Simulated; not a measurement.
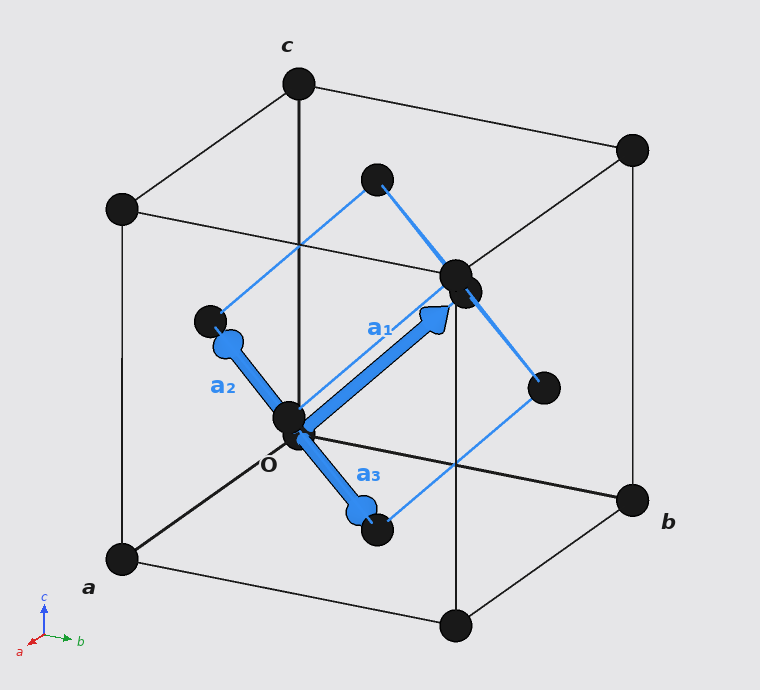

For ZnO, the input geometry of an electronic-structure calculation (not necessarily at equilibrium); the starting structure was generated, so it need not be a known form of this composition: the conventional cell (thin) and a primitive cell (coloured, vectors a₁, a₂, a₃), with the lattice points alone. The drawing is computed from the coordinates (standard cell, symmetry found to 0.002 Å).

a = 4.553 Å, b = 4.553 Å, c = 4.553 Å, α = 90.00°, β = 90.00°, γ = 90.00°.

Question: What is the centring, and how are the primitive vectors built?

Answer: F, face-centred cubic, with lattice points at (0, 0, 0), (1/2, 1/2, 0), (1/2, 0, 1/2), (0, 1/2, 1/2). a₁ = 1/2 b + 1/2 c; a₂ = 1/2 a + 1/2 c; a₃ = 1/2 a + 1/2 b.

Question: Give the primitive cell's size and content.

Answer: Edges 3.219, 3.219, 3.219 Å; angles 60.00°, 60.00°, 60.00°; volume 23.59 Å³, 1/4 of the conventional cell; 2 of its 8 atoms.

The PBE single point behind this (2 atoms in its input) took 1.4 s on 2 threads (processor not recorded). The program was a development build.
